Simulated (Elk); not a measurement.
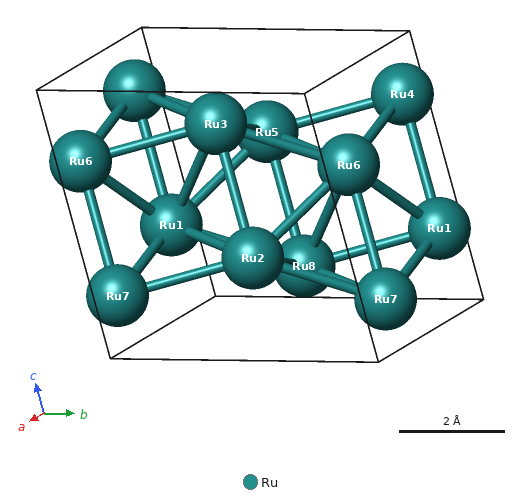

*The structure (ball-and-stick view of the reduced cell, seen at an oblique angle; atoms are numbered from 1 in the order of the input).*

Near neighbours in the crystal (not all of them lie inside the picture): Ru has 12 Ru at 2.68 to 2.70 Å.

## Single-point calculation of Ru

Ru (8 atoms in the cell), computed with DFT, PBE, all-electron APW+lo, Dirac cores, scalar-relativistic bands, no spin polarisation (Elk 11.2.3 (patched build)).

The structure was built on a prototype by a generator; it need not be a known phase. The run did not end well.

Standard output:
```
┌─────────────────────────────────┐
│ Elk code version 11.2.3 started │
└─────────────────────────────────┘

Info(readinput): the functional depends on the density's gradient
 twice the muffin-tin radial points are taken where nrmtscf is not given

┌──────────────────┐
│ Current task : 0 │
└──────────────────┘

Info(findsymcrys): atomic basis shift (lattice) :
  0.2500000000      0.7500000000       0.000000000
See GEOMETRY.OUT for new atomic positions

Warning(gndstate): failed to reach self-consistency after 2 loops

┌──────────────────┐
│ Elk code stopped │
└──────────────────┘
```

INFO.OUT (set-up, first and last loops):
```
┌─────────────────────────┐
│ Elk code version 11.2.3 │
└─────────────────────────┘

All units are atomic (Hartree, Bohr, etc.)

┌─────────────────────────────────────────────────┐
│ Ground-state run starting from atomic densities │
└─────────────────────────────────────────────────┘

Lattice vectors :
  -7.646133240       4.414497084       8.257823899
   7.646133240      -4.414497084       8.257823899
   2.548711080       4.414497084      -8.257823899

Reciprocal lattice vectors :
 -0.5676263666E-17  0.7116535799      0.3804383203
  0.6163100789      0.3558267900      0.3804383203
  0.6163100789       1.067480370     -0.7472779410E-17

Unit cell volume      :    743.2885546
Brillouin zone volume :   0.3337199422

Muffin-tin inner radius fraction :   0.1000000000E-01

Nuclei treated as point charges

Species : 1 (Ru)
 parameters loaded from : Ru.in
 name : ruthenium
 nuclear charge    :   -44.00000000
 electronic charge :    44.00000000
 atomic mass :    184239.3393
 muffin-tin radius :    2.400000000
 number of radial points in muffin-tin :    897
 inner part over the whole radius :   0.9506052066E-02
 number on inner part of muffin-tin    :    641
 approximate nuclear radius :   0.8462081736E-04
 number of mesh points to nuclear radius :    333
 atomic positions (lattice), magnetic fields (Cartesian) :
  1 :   0.20833333  0.04166667  0.00000000    0.00000000  0.00000000  0.00000000
  2 :  -0.29166667 -0.45833333  0.00000000    0.00000000  0.00000000  0.00000000
  3 :  -0.29166667  0.04166667  0.50000000    0.00000000  0.00000000  0.00000000
  4 :   0.20833333 -0.45833333  0.50000000    0.00000000  0.00000000  0.00000000
  5 :  -0.20833333 -0.04166667  0.00000000    0.00000000  0.00000000  0.00000000
  6 :   0.29166667  0.45833333  0.00000000    0.00000000  0.00000000  0.00000000
  7 :   0.29166667 -0.04166667  0.50000000    0.00000000  0.00000000  0.00000000
  8 :  -0.20833333  0.45833333  0.50000000    0.00000000  0.00000000  0.00000000

Total number of atoms per unit cell :    8
Total muffin-tin volume :    463.2466863
 ratio of muffin-tin to unit cell volume :   0.6232393644

Spin treatment :
 spin-unpolarised

Number of Bravais lattice symmetries :    8
Number of crystal symmetries         :   32
Crystal has inversion symmetry
Real symmetric eigensolver will be used

k-point grid :      9     9     9
k-point offset :    0.000000000       0.000000000       0.000000000
k-point set is reduced with full crystal symmetry group
Total number of k-points :      125

Muffin-tin radius times maximum |G+k| :    7.000000000
 using average radius
Maximum |G+k| for APW functions       :    2.916666667
Maximum (1/2)|G+k|²                   :    4.253472222
Maximum |G| for potential and density :    12.00000000
Constant for pseudocharge density :    7
 order of it for each species :   14
 order of it for pair densities of each species (exact exchange by exxq0 0: 14) :   10
Radial integration step length :    4

G-vector grid sizes :     48    48    40
Number of G-vectors :    21753

Maximum angular momentum used for
 APW functions            :    8
 outer part of muffin-tin :    6
 inner part of muffin-tin :    3

Total nuclear charge    :   -352.0000000
Total core charge       :    224.0000000
Total valence charge    :    128.0000000
Total excess charge     :    0.000000000
Total electronic charge :    352.0000000

Effective Wigner radius, rₛ :   0.7958698591

Number of empty states         :     40
Total number of valence states :    105
Total number of core states    :    224

Third-order local-orbitals added for an l without core states : T
Total number of local-orbitals :    144

Exchange-correlation functional :     20     0     0
 Perdew-Burke-Ernzerhof, Phys. Rev. Lett. 77, 3865 (1996)
 gradient requirement :    1
 generalised gradient approximation (GGA)

Smearing type :    3
 Fermi-Dirac
Smearing width :   0.3000000000E-02
Effective electronic temperature (K) :    947.3250744

Mixing type :    3
 Broyden mixing, J. Phys. A: Math. Gen. 17, L317 (1984)

Kohn-Sham potential initialised from atomic data

┌──────────────────────────────┐
│ Self-consistent loop started │
└──────────────────────────────┘

┌─────────────────┐
│ Loop number : 1 │
└─────────────────┘

Energies :
 Fermi                       :     0.32292403398738
 sum of occupied eigenvalues :     -21620.655791591
 electron kinetic            :      37680.054674074
 core electron kinetic       :      36675.925339447
 Coulomb                     :     -72869.592828864
 Coulomb potential           :     -57938.528582554
 nuclear-nuclear             :     -4938.0994408929
 electron-nuclear            :     -78087.482543521
 Hartree                     :      10155.989155549
 Madelung                    :     -43900.328537587
 xc potential                :     -1362.1818831108
 exchange                    :     -1049.2923176912
 correlation                 :     -18.786200372054
 electron entropic           :    -0.45911830626075E-02
 total energy                :     -36257.621264036

Density of states at Fermi energy :    155.4057243
 (states/Hartree/unit cell)

Estimated indirect band gap :   0.5508034643E-03
 from k-point 90 to k-point 42
Estimated direct band gap   :   0.6868884744E-03
 at k-point 15

Charges :
 core                        :    224.0000000
 valence                     :    128.0000000
 interstitial                :    14.65397823
 muffin-tins (core leakage)
  species : 1 (Ru)
   atom 1                    :    42.16825272     ( -0.9091290103E-06)
   atom 2                    :    42.16825272     ( -0.9091290103E-06)
   atom 3                    :    42.16825272     ( -0.9091290103E-06)
   atom 4                    :    42.16825272     ( -0.9091290103E-06)
   atom 5                    :    42.16825272     ( -0.9091290103E-06)
   atom 6                    :    42.16825272     ( -0.9091290103E-06)
   atom 7                    :    42.16825272     ( -0.9091290103E-06)
   atom 8                    :    42.16825272     ( -0.9091290103E-06)
 total in muffin-tins        :    337.3460218
 total calculated charge     :    351.9956673
 total charge                :    352.0000000
 error                       :   0.4332675041E-02

┌─────────────────┐
│ Loop number : 2 │
└─────────────────┘

Reached self-consistent loops maximum

Energies :
 Fermi                       :     0.32363097238615
 sum of occupied eigenvalues :     -21620.896748207
 electron kinetic            :      37680.717089737
 core electron kinetic       :      36676.047806009
 Coulomb                     :     -72870.510922738
 Coulomb potential           :     -57938.055761432
 nuclear-nuclear             :     -4938.0994408929
 electron-nuclear            :     -78089.848056551
 Hartree                     :      10157.436574706
 Madelung                    :     -43901.483042022
 xc potential                :     -1363.5580765110
 exchange                    :     -1049.3523905065
 correlation                 :     -18.785724334183
 electron entropic           :    -0.46054168862139E-02
 total energy                :     -36257.936553259

Density of states at Fermi energy :    155.8935560
 (states/Hartree/unit cell)

Estimated indirect band gap :   0.5683476261E-03
 from k-point 90 to k-point 42
Estimated direct band gap   :   0.6565863400E-03
 at k-point 15

Charges :
 core                        :    224.0000000
 valence                     :    128.0000000
 interstitial                :    14.61800767
 muffin-tins (core leakage)
  species : 1 (Ru)
   atom 1                    :    42.17274904     ( -0.9095630844E-06)
   atom 2                    :    42.17274904     ( -0.9095630844E-06)
   atom 3                    :    42.17274904     ( -0.9095630844E-06)
   atom 4                    :    42.17274904     ( -0.9095630844E-06)
   atom 5                    :    42.17274904     ( -0.9095630844E-06)
   atom 6                    :    42.17274904     ( -0.9095630844E-06)
   atom 7                    :    42.17274904     ( -0.9095630844E-06)
   atom 8                    :    42.17274904     ( -0.9095630844E-06)
 total in muffin-tins        :    337.3819923
 total calculated charge     :    351.9956517
 total charge                :    352.0000000
 error                       :   0.4348316525E-02

┌──────────────────────────────┐
│ Self-consistent loop stopped │
└──────────────────────────────┘

Wrote STATE.OUT
```

File EVALCORE.OUT:
```
Species :    1 (Ru), atom :    1
 n =  1, l =  0, k =  1 :   -805.3257531
 n =  2, l =  0, k =  1 :   -115.3413969
 n =  2, l =  1, k =  1 :   -106.5394874
 n =  2, l =  1, k =  2 :   -101.7272117
 n =  3, l =  0, k =  1 :   -19.90334137
 n =  3, l =  1, k =  1 :   -16.48864817
 n =  3, l =  1, k =  2 :   -15.67212344
 n =  3, l =  2, k =  2 :   -9.629196525
 n =  3, l =  2, k =  3 :   -9.470114807

Species :    1 (Ru), atom :    2
 n =  1, l =  0, k =  1 :   -805.3257531
 n =  2, l =  0, k =  1 :   -115.3413969
 n =  2, l =  1, k =  1 :   -106.5394874
 n =  2, l =  1, k =  2 :   -101.7272117
 n =  3, l =  0, k =  1 :   -19.90334137
 n =  3, l =  1, k =  1 :   -16.48864817
 n =  3, l =  1, k =  2 :   -15.67212344
 n =  3, l =  2, k =  2 :   -9.629196525
 n =  3, l =  2, k =  3 :   -9.470114807

Species :    1 (Ru), atom :    3
 n =  1, l =  0, k =  1 :   -805.3257531
 n =  2, l =  0, k =  1 :   -115.3413969
 n =  2, l =  1, k =  1 :   -106.5394874
 n =  2, l =  1, k =  2 :   -101.7272117
 n =  3, l =  0, k =  1 :   -19.90334137
 n =  3, l =  1, k =  1 :   -16.48864817
 n =  3, l =  1, k =  2 :   -15.67212344
 n =  3, l =  2, k =  2 :   -9.629196525
 n =  3, l =  2, k =  3 :   -9.470114807

Species :    1 (Ru), atom :    4
 n =  1, l =  0, k =  1 :   -805.3257531
 n =  2, l =  0, k =  1 :   -115.3413969
 n =  2, l =  1, k =  1 :   -106.5394874
 n =  2, l =  1, k =  2 :   -101.7272117
 n =  3, l =  0, k =  1 :   -19.90334137
 n =  3, l =  1, k =  1 :   -16.48864817
 n =  3, l =  1, k =  2 :   -15.67212344
 n =  3, l =  2, k =  2 :   -9.629196525
 n =  3, l =  2, k =  3 :   -9.470114807

Species :    1 (Ru), atom :    5
 n =  1, l =  0, k =  1 :   -805.3257531
 n =  2, l =  0, k =  1 :   -115.3413969
 n =  2, l =  1, k =  1 :   -106.5394874
 n =  2, l =  1, k =  2 :   -101.7272117
 n =  3, l =  0, k =  1 :   -19.90334137
 n =  3, l =  1, k =  1 :   -16.48864817
 n =  3, l =  1, k =  2 :   -15.67212344
 n =  3, l =  2, k =  2 :   -9.629196525
 n =  3, l =  2, k =  3 :   -9.470114807

Species :    1 (Ru), atom :    6
 n =  1, l =  0, k =  1 :   -805.3257531
 n =  2, l =  0, k =  1 :   -115.3413969
 n =  2, l =  1, k =  1 :   -106.5394874
 n =  2, l =  1, k =  2 :   -101.7272117
 n =  3, l =  0, k =  1 :   -19.90334137
 n =  3, l =  1, k =  1 :   -16.48864817
 n =  3, l =  1, k =  2 :   -15.67212344
 n =  3, l =  2, k =  2 :   -9.629196525
 n =  3, l =  2, k =  3 :   -9.470114807

Species :    1 (Ru), atom :    7
 n =  1, l =  0, k =  1 :   -805.3257531
 n =  2, l =  0, k =  1 :   -115.3413969
 n =  2, l =  1, k =  1 :   -106.5394874
 n =  2, l =  1, k =  2 :   -101.7272117
 n =  3, l =  0, k =  1 :   -19.90334137
 n =  3, l =  1, k =  1 :   -16.48864817
 n =  3, l =  1, k =  2 :   -15.67212344
 n =  3, l =  2, k =  2 :   -9.629196525
 n =  3, l =  2, k =  3 :   -9.470114807

Species :    1 (Ru), atom :    8
 n =  1, l =  0, k =  1 :   -805.3257531
 n =  2, l =  0, k =  1 :   -115.3413969
 n =  2, l =  1, k =  1 :   -106.5394874
 n =  2, l =  1, k =  2 :   -101.7272117
 n =  3, l =  0, k =  1 :   -19.90334137
 n =  3, l =  1, k =  1 :   -16.48864817
 n =  3, l =  1, k =  2 :   -15.67212344
 n =  3, l =  2, k =  2 :   -9.629196525
 n =  3, l =  2, k =  3 :   -9.470114807
```

The run was set up as follows.

The input (elk.in):
```
tasks
  0

xctype
  20

rgkmax
  7.0

gmaxvr
  12.0

lmaxapw
  8

lmaxo
  6

lmaxi
  3

nrmtscf
  1.5

nempty
  5

epspot
  1e-06

epsengy
  1e-05

maxscl
  2

lradstp
  4

swidth
  0.003

sppath
  './'

avec
  -7.64613323999 4.41449708436 8.25782389917
  7.64613323999 -4.41449708436 8.25782389917
  2.54871108000 4.41449708436 -8.25782389917

atoms
  1
  'Ru.in'
  8
  0.958333333000 0.291666667000 0.000000000000   0.000 0.000 0.000
  0.458333333000 0.791666667000 0.000000000000   0.000 0.000 0.000
  0.458333333000 0.291666667000 0.500000000000   0.000 0.000 0.000
  0.958333333000 0.791666667000 0.500000000000   0.000 0.000 0.000
  0.541666667000 0.208333333000 0.000000000000   0.000 0.000 0.000
  0.041666667000 0.708333333000 0.000000000000   0.000 0.000 0.000
  0.041666667000 0.208333333000 0.500000000000   0.000 0.000 0.000
  0.541666667000 0.708333333000 0.500000000000   0.000 0.000 0.000

ngridk
  9 9 9
```

Launched with:
```bash
OMP_NUM_THREADS=2 elk
```

What the run reported:

- outcome: not converged
- space group (tolerance 0.01 Å): P6₃/mmc (194)
- total energy: −36257.936553 hartree
- Fermi energy: 0.323631 hartree
- gap on the k-point mesh: none (states at the Fermi level)
- hardware: 2 threads of Arm Neoverse V1, 24 GiB of memory available, shared host
- wall time: 23 s (CPU time 46 s)
- peak memory: 0.23 GiB

Some settings of this run were drawn to be unusual or wrong. The run did not converge. Its last values aren't those of a finished run. The program warns: failed to reach self-consistency after 2 loops.
